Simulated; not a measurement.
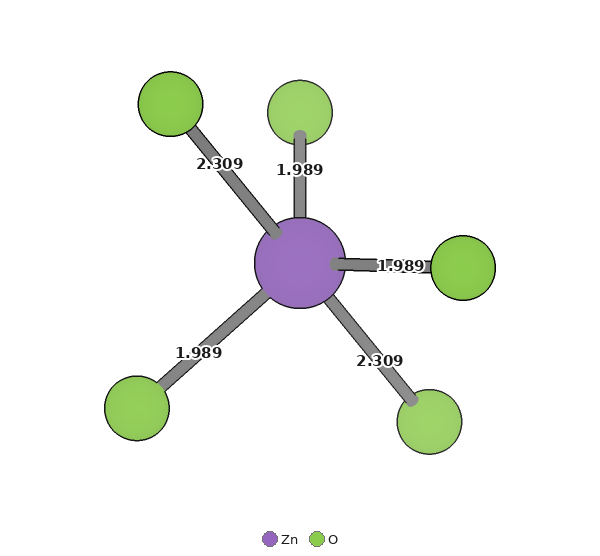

The surroundings of site Zn1 (at 0.333, 0.667, 0.250) in ZnO (P6_3/mmc), with bond lengths in Å.

Source of the atomic positions: coordinates from a relaxation with DFT, PBE, plane waves, PAW; the starting structure was generated, so it need not be a known form of this composition.

```yaml
crystal:
  lattice:
    - [3.44432, 0.00000, 0.00000]
    - [-1.72216, 2.98286, 0.00000]
    - [0.00000, 0.00000, 4.61802]
  atoms:
    - { symbol: Zn, position: [0.33333, 0.66667, 0.25000] }
    - { symbol: Zn, position: [0.66667, 0.33333, 0.75000] }
    - { symbol: O, position: [0.66667, 0.33333, 0.25000] }
    - { symbol: O, position: [0.33333, 0.66667, 0.75000] }
```

Bond valence s = exp((R0 − d)/b), R0 fitted to published crystal structures with b = 0.37 Å; R0 in Å: Zn2+–O 1.689.

Calculate the bond-valence sum of Zn1 from the bonds drawn.

Answer. 3 × 0.444 + 2 × 0.187 = 1.71 v.u., against a formal valence of 2: underbonded (bonds long for this ion) by 0.29.

And over the whole structure?

Answer.
```json
{"site": "Zn1", "x, y, z": "0.333, 0.667, 0.250", "formal valence": "+2", "bond-valence sum": "1.73", "difference": "-0.27"}
{"site": "O1", "x, y, z": "0.667, 0.333, 0.250", "formal valence": "−2", "bond-valence sum": "1.73", "difference": "-0.27"}
```

These sums include all anions within 5 Å. The global instability index (root mean square of the differences over all atoms) is 0.27 v.u.: above 0.2, which by the usual rule of thumb marks a strained structure, or a parameter that doesn't suit the bond. Cells relaxed with PBE tend to have slightly long bonds, which would lower such sums; a cell held at other lengths needn't follow.

The PBE relaxation behind this (4 atoms in its input) took 2.7 min of wall time on 2 threads (processor not recorded). Command: `dft run input.yaml --threads 2 --pin off --max-ram 2211MiB --backend cpu --events-out ev --progress --plain --runs-dir out`. The program was a development build.
